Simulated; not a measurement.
## BP: GW calculation

The run: GW calculation of BP (F-43m, 2 atoms in the cell). Method and program: G0W0 on PBE, plane waves, PAW, no spin polarisation.

The structure was built on a prototype by a generator. The geometry comes from this level: r2SCAN. It belongs to a series of runs on one base structure; here: frequency model. Figures and captions count atoms from 1; the log counts them from 0 in places.

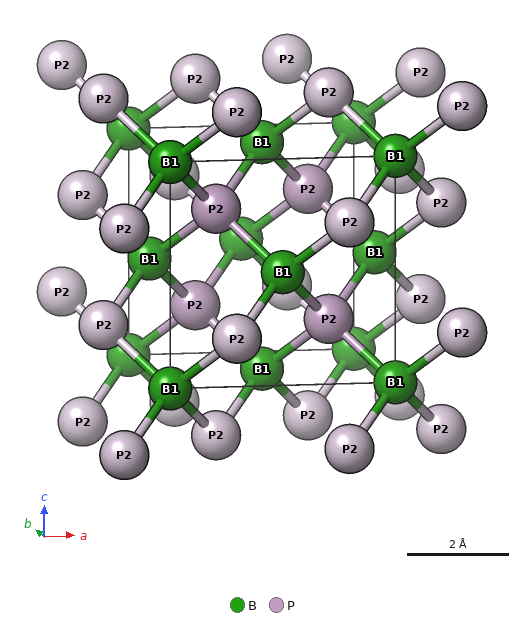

The input geometry (ball-and-stick view of the cell 4 times as large as that of the calculation, set on its symmetry axes, seen slightly off an axis; neighbours outside the cell are drawn fainter; atoms are numbered from 1 in the order of the input).

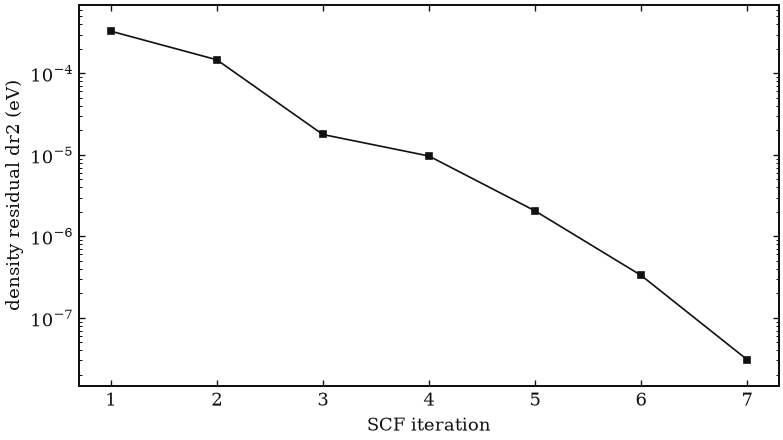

Convergence of the self-consistent field: density residual dr2 against the SCF iteration. The residual falls at every step.

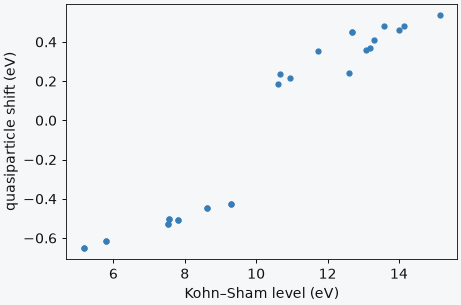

Quasiparticle corrections (linearised) against the Kohn–Sham levels, for the bands and k-points computed. On this mesh the gap goes from 1.33 to 1.94 eV.

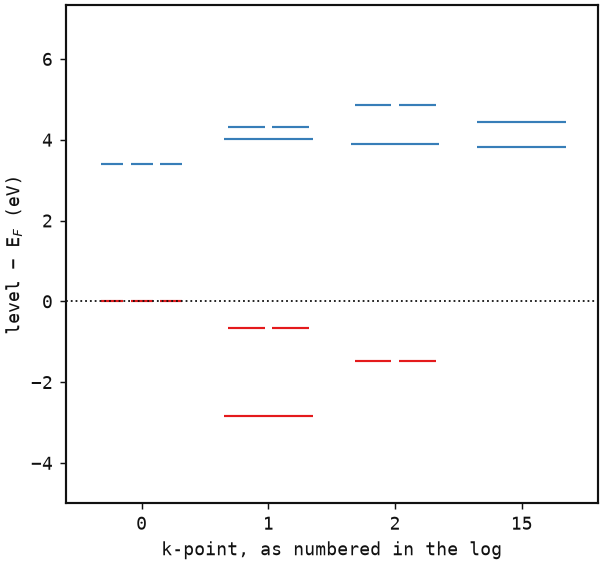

Kohn–Sham levels near the Fermi level (dotted) at the few k-points that the log prints; levels within 0.02 eV of each other stand side by side. Among these points the highest filled and lowest empty levels are 3.40 eV apart; the gap on the full mesh, 1.33 eV, has an edge at a point that isn't printed.

The input that produced these results follows, with the program's output.

### The input
```yaml
crystal:
  lattice:
    - [0.0, 2.268315678, 2.268315678]
    - [2.268315678, 0.0, 2.268315678]
    - [2.268315678, 2.268315678, 0.0]
  atoms:
    - { symbol: B, position: [0.0, 0.0, 0.0] }
    - { symbol: P, position: [0.25, 0.25, 0.25] }
kpoints:
  mp_grid: { grid: [6, 6, 6] }
hamiltonian:
  xc: pbe
scf:
  occupations: { method: fixed }
gw:
  n_empty_bands: 87
  ecut_chi: 140
  qp_bands: [v2, c2]
  qp_kpoints: band_edges
  screening: { model: godby_needs }
```

Command:
```bash
dft run input.yaml --threads 2 --pin off --max-ram 3686MiB --backend cpu --events-out ev --progress --plain --runs-dir out
```

### Log
```
Engine: dft, aarch64-unknown-linux-gnu
Pseudopotentials: kind: paw
Pseudopotential: B, paw, valence charge 3, recommended cutoff 420 eV (normal), B.paw
Pseudopotential: P, paw, valence charge 5, recommended cutoff 420 eV (normal), P.paw
Functional definition: PBE
  parameter kappa = 0.804
  parameter beta = 0.06672455060314922
  exchange = pbe_x(kappa = kappa, mu = beta*pi^2/3)
  correlation = pbe_c(beta = beta)
Crystal: 2 atoms, lattice volume = 23.342 Å³
Basis set: ecut = 420 eV, 459 PW (Γ)
Bands: 8, of which v1, the nominal top of the filled ones, is band 4 counted from 1 (3 counted from 0)
Symmetry: 24 space group operations
Space group: F-43m (ITA 216), of the structure as read, at distance tolerance 2.9e-5 Å
k-points: 16 of 216 (time reversal used)
Non-local potential: B, projectors of the file, l = 0: 2, l = 1: 2, l = 2: 1
Non-local potential: P, projectors of the file, l = 0: 2, l = 1: 2, l = 2: 2
PAW form: soft (Blöchl's): semilocal exchange-correlation on the pseudo side does not see the compensation charge
PAW one-centre angular grid: B, 110 points (default); XC on 64 Gauss nodes
PAW one-centre angular grid: P, 110 points (default); XC on 64 Gauss nodes
Initial density: superposition of atomic densities (neutral atoms: chi_scale 0, normalization atom), corrected by the library's trained network
Initial wavefunctions: pseudopotential atomic-orbital guess
Functional: x = pbe(κ = 0.804, μ = 0.2195149727645171), c = pbe(β = 0.06672455060314922)
SCF iter   1: F=—  HF=-912.429079 eV  |F-HF|=—  |Δ(HF+E_count)|=         —  Δρ=1.32e-3  dr2=3.30e-4  ethr=1.77e-3  ⟨swp⟩=5.1  Hψ=935  notcnv=0  defer=28
preconditioner: auto → none  [insulator: Δε(μ)=1.330 eV  Ē_g=12.810 eV  n_scr=0 (ndim 8)  ℏωp=21.7 eV  f_vac=0.000  ε∞_Penn≈3.9]
SCF iter   2: F=—  HF=-912.429224 eV  |F-HF|=—  |Δ(HF+E_count)|=   1.45e-4  Δρ=8.08e-4  dr2=1.47e-4  ethr=4.13e-6  ⟨swp⟩=2.4  Hψ=361  notcnv=0  defer=27
SCF iter   3: F=—  HF=-912.429195 eV  |F-HF|=—  |Δ(HF+E_count)|=   2.87e-5  Δρ=4.09e-4  dr2=1.78e-5  ethr=1.84e-6  ⟨swp⟩=2.0  Hψ=180  notcnv=0  defer=26
SCF iter   4: F=—  HF=-912.429220 eV  |F-HF|=—  |Δ(HF+E_count)|=   2.49e-5  Δρ=1.78e-4  dr2=9.69e-6  ethr=2.22e-7  ⟨swp⟩=2.0  Hψ=196  notcnv=0  defer=26
SCF iter   5: F=—  HF=-912.429218 eV  |F-HF|=—  |Δ(HF+E_count)|=   2.42e-6  Δρ=8.27e-5  dr2=2.06e-6  ethr=1.21e-7  ⟨swp⟩=1.1  Hψ=131  notcnv=0  defer=25
SCF iter   6: F=—  HF=-912.429217 eV  |F-HF|=—  |Δ(HF+E_count)|=   5.56e-7  Δρ=3.34e-5  dr2=3.33e-7  ethr=2.58e-8  ⟨swp⟩=1.5  Hψ=150  notcnv=0  defer=25
SCF iter   7: F=-912.429217 eV  HF=-912.429217 eV  |F-HF|=2.22e-8  |Δ(HF+E_count)|=   9.40e-8  Δρ=1.02e-5  dr2=3.08e-8  ethr=1.25e-9  ⟨swp⟩=6.6  Hψ=629  notcnv=0
SCF 1 converged in 7 iterations: F = -912.429217 eV  dr2 = 3.08e-8
  greatest PAW one-centre occupation: 0.774 electrons in one spin orbital (limit 2), on the P atom at site 1 (counted from 0), in its partial waves of l = 0
NSCF: frozen V_eff on 16 k-points
G₀W₀ screening: q 1/16
G₀W₀ screening: q 2/16 (q-point 6)
G₀W₀ screening: q 3/16 (q-point 7)
G₀W₀ screening: q 4/16 (q-point 8)
G₀W₀ screening: q 5/16 (q-point 11)
G₀W₀ screening: q 6/16 (q-point 14)
G₀W₀ screening: q 7/16 (q-point 15)
G₀W₀ screening: q 8/16 (q-point 9)
G₀W₀ screening: q 9/16 (q-point 12)
G₀W₀ screening: q 10/16 (q-point 16)
G₀W₀ screening: q 11/16 (q-point 2)
G₀W₀ screening: q 12/16 (q-point 3)
G₀W₀ screening: q 13/16 (q-point 5)
G₀W₀ screening: q 14/16 (q-point 10)
G₀W₀ screening: q 15/16 (q-point 4)
G₀W₀ screening: q 16/16 (q-point 13)
G₀W₀ self-energy: k 1/7
G₀W₀ self-energy: k 2/7
G₀W₀ self-energy: k 3/7
G₀W₀ self-energy: k 4/7
G₀W₀ self-energy: k 5/7
G₀W₀ self-energy: k 6/7
G₀W₀ self-energy: k 7/7
NSCF: frozen V_eff on 1 k-points
NSCF: frozen V_eff on 1 k-points
SCF converged after 7 iterations
Free energy (F): -912.429217 eV
Harris-Foulkes:  -912.429217 eV  (|F-HF|=2.22e-8)
Internal energy: -912.429217 eV  (E = F + TS)
E sigma→0 (E₀):  -912.429217 eV
Fermi energy:    9.282880 eV
--- Per-component energies (eV) ---
  E_band       = 22.306593
  E_kinetic    = 121.845936
  E_local      = -67.928099  (includes V_loc(G=0)·N_el)
  E_nonlocal   = 45.006273
  E_hartree    = 17.081161
  E_xc         = -94.889632
  E_vxc        = -100.569668  (∫ρ·V_xc dr)
  E_paw        = -647.967209  (= ΣΔE_a)
  E_vpaw       = -10.210398  (= ΣTr[D̂ρ^β])
  E_aug_tail   = 0.000001  (compensation charges beyond the density's cutoff)
  E_ewald      = -285.577647
  E_smearing   = -0.000000  (= −TS)
  E_closure    = 0.000000  (closes the sum)
  Σ components = -912.429217   (vs F -912.429217, Δ=0.00e0)
--- Band table (eV; the first three rows and the last of 16) ---
  k-point 0: bands = ["-6.1841", "9.2829", "9.2829", "9.2829", "12.6855", "12.6855", "12.6855", "16.6684"]
  k-point 1: bands = ["-5.6862", "6.4464", "8.6180", "8.6180", "13.3031", "13.5883", "13.5883", "17.9529"]
  k-point 2: bands = ["-4.2684", "2.5485", "7.8142", "7.8142", "13.1804", "14.1359", "14.1359", "19.3901"]
  k-point 15: bands = ["-1.1253", "1.0547", "3.9788", "4.1027", "13.1082", "13.7286", "18.3853", "19.0510"]
--- G₀W₀: ω_p = 21.7386 eV, 216 q-points, 87 empty bands' worth ---
  eigenvalues of the whole cell's RPA ε∞ on this k-mesh (on a slab, of 1 + 4πα/V) = 9.8026, 9.8026, 9.8026; static W/v taken at q = 0 is 0.102014
  GN-PPA: 289452/1656743 pairs with Re ω̃² < 0 across q-mesh
  bands read: the sum over 91 bands ends inside a degenerate multiplet in 1 slot, whose members it reads at an even weight; the widest, k=0: bands 91 to 93 (counted from 1) at 1/3 each
  gw.qp_kpoints: band_edges: 7 of 16 stored k-points solved, in 1 pass; an edge of the gap read off the rows below is read off those points alone
    valence top: of the k-points left out ik 8 came nearest to being solved in a further pass, in band 4 (counted from 1, as in the quasiparticle table): it holds the edge there only if its correction is more favourable than any solved in that band by at least 0.838 eV; those differ by 0.222 eV
    conduction bottom: of the k-points left out ik 10 came nearest to being solved in a further pass, in band 5 (counted from 1, as in the quasiparticle table): it holds the edge there only if its correction is more favourable than any solved in that band by at least 0.588 eV; those differ by 0.263 eV
    ik  band        ε_KS         Σx   Σc(E_QP)       V_xc       Z   E_QP_lin       E_QP  E_QP is
     0     3      9.2829   -16.4285     1.2020   -14.8019  0.7930     8.8575     8.8582  root
     0     4      9.2829   -16.4285     1.2020   -14.8019  0.7930     8.8575     8.8582  root
     0     5     12.6855    -8.6469    -4.4961   -13.5909  0.7948    13.1345    13.1334  root
     0     6     12.6855    -8.6469    -4.4961   -13.5909  0.7948    13.1345    13.1334  root
     1     3      8.6180   -16.4553     1.3835   -14.6235  0.7909     8.1687     8.1696  root
     1     4      8.6180   -16.4553     1.3835   -14.6235  0.7909     8.1687     8.1696  root
     1     5     13.3031    -8.7802    -4.6963   -13.8859  0.7936    13.7135    13.7125  root
     1     6     13.5883    -8.4659    -4.7845   -13.7297  0.7914    14.0690    14.0676  root
     2     3      7.8142   -16.8300     1.7583   -14.5672  0.7873     7.3083     7.3096  root
     2     4      7.8142   -16.8300     1.7583   -14.5672  0.7873     7.3083     7.3096  root
     2     5     13.1804    -8.9424    -4.8009   -14.1115  0.7938    13.5495    13.5487  root
     2     6     14.1359    -7.5751    -5.0187   -13.0760  0.7926    14.6196    14.6180  root
     3     3      7.5245   -17.0100     1.9064   -14.5766  0.7858     6.9960     6.9975  root
     3     4      7.5245   -17.0100     1.9064   -14.5766  0.7858     6.9960     6.9975  root
     3     5     13.0634    -9.0307    -4.8059   -14.1933  0.7940    13.4208    13.4201  root
     3     6     13.9895    -7.2092    -4.9753   -12.6436  0.7957    14.4500    14.4486  root
     4     3      7.5505   -16.4573     1.7250   -14.2314  0.7874     7.0484     7.0496  root
     4     4      7.5505   -16.4573     1.7250   -14.2314  0.7874     7.0484     7.0496  root
     4     5     11.7241    -8.2040    -4.2844   -12.8412  0.8001    12.0776    12.0770  root
     4     6     15.1391    -8.3979    -5.2499   -14.1822  0.7840    15.6754    15.6734  root
     9     3      5.7903   -17.0477     2.4839   -13.9518  0.7782     5.1759     5.1783  root
     9     4      5.7903   -17.0477     2.4839   -13.9518  0.7782     5.1759     5.1783  root
     9     5     10.6652    -7.8166    -4.0991   -12.1517  0.8048    10.9014    10.9010  root
     9     6     12.5888    -6.4324    -4.6578   -11.3334  0.8069    12.8323    12.8320  root
    12     3      5.1651   -17.2703     2.7474   -13.8759  0.7744     4.5153     4.5181  root
    12     4      5.1651   -17.2703     2.7474   -13.8759  0.7744     4.5153     4.5181  root
    12     5     10.6141    -7.2879    -4.1858   -11.6586  0.8055    10.7991    10.7989  root
    12     6     10.9407    -7.2032    -4.2301   -11.6468  0.8106    11.1544    11.1542  root
```

### Key numbers

```json
{"quantity": "outcome", "value": "converged"}
{"quantity": "space group (tolerance 0.01 Å)", "value": "F-43m (216)"}
{"quantity": "electrons treated", "value": "8"}
{"quantity": "free energy", "value": "−912.4292 eV"}
{"quantity": "Fermi energy", "value": "9.283 eV"}
{"quantity": "gap on the k-point mesh", "value": "1.33 eV"}
{"quantity": "quasiparticle gap on the mesh", "value": "1.94 eV"}
{"quantity": "hardware", "value": "2 threads of Arm Neoverse V2, 24 GiB of memory available, shared host"}
{"quantity": "wall time", "value": "9.2 s (CPU time 17 s)"}
{"quantity": "peak memory", "value": "0.35 GiB"}
```

### Notes

The GW levels are not extrapolated in basis or mesh.
